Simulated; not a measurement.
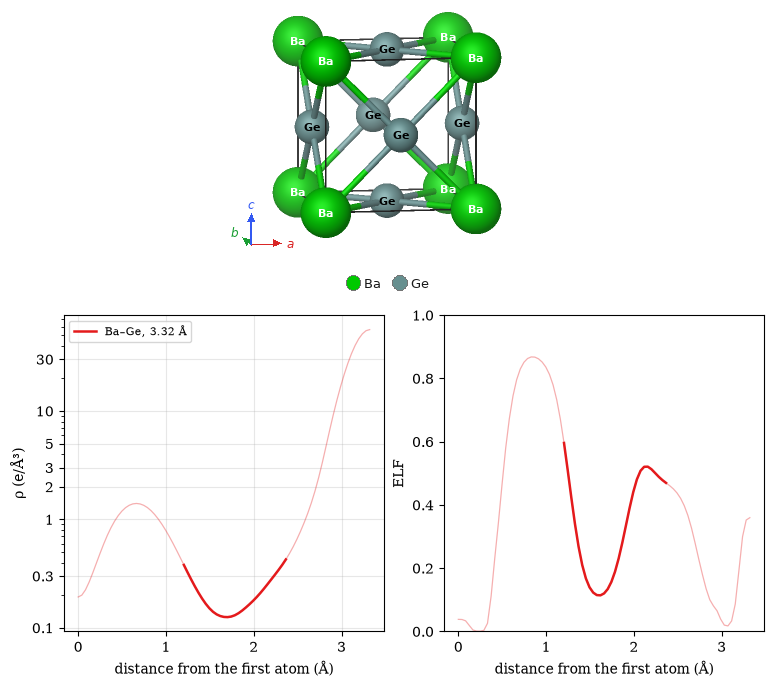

BaGe3. Valence pseudo-density and electron localisation function along straight lines between neighbouring atoms. Thin, pale parts lie inside the atomic spheres. The structure is drawn too.

Space group Pm-3m; started from the AuCu3 prototype, which need not be the ambient phase; changed on purpose from its base cell (volume × 1.040).

All numbers below come from an electronic-structure code, DFT PBE, scalar-relativistic, plane waves, PAW.

In a PAW calculation such maps are meaningful between the atoms, not at the nuclei.

What can be read from the curves?

Answer. Ba–Ge (3.32 Å): the density is about 0.13 e/Å³ at the midpoint; the ELF peaks at about 0.50 in the valence shell of Ge, 1.2 Å from its nucleus, and drops to about 0.10 between the two atoms: no localised pair shows between them.

Time and hardware: the PBE single point behind this (4 atoms in its input) needed 3.6 s on 2 threads of Arm Neoverse V2, with a peak memory of 0.41 GiB. The host was shared with other jobs. The program was a development build.
